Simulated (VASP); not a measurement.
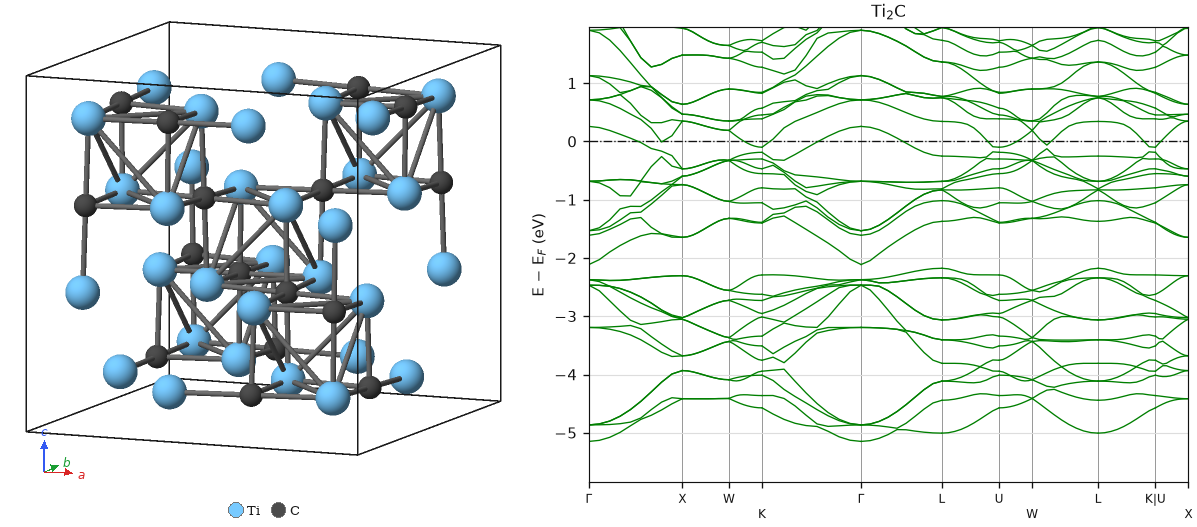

Band structure of Ti₂C, space group Fd-3m, 12 atoms in the primitive cell (cubic a = 8.637 Å), beside the structure. Method: PBE, VASP PAW PBE potentials, release 64 (Ti_sv, C), no spin polarisation, no spin-orbit coupling, 6×6×6 k mesh, 520 eV cutoff, Gaussian smearing of 0.1 eV (VASP 6.6.1). Energies are counted from the Fermi level.

A metal: bands cross the Fermi level along this path. At U the nearest levels lie 0.10 eV below and 0.39 eV above the Fermi level.

The cell was built by a generator and needn't be a form met in nature. Bands are joined in order of energy, so crossings between the computed points show as kinks or gaps.

The PBE band structure behind this (12 atoms in its input) took 37 min of wall time on one MPI rank of AMD EPYC 7R13 (Zen 3). Launch command: `mpirun -np 1 vasp_std > vasp.out`. The host was shared with other jobs, which can slow a run.
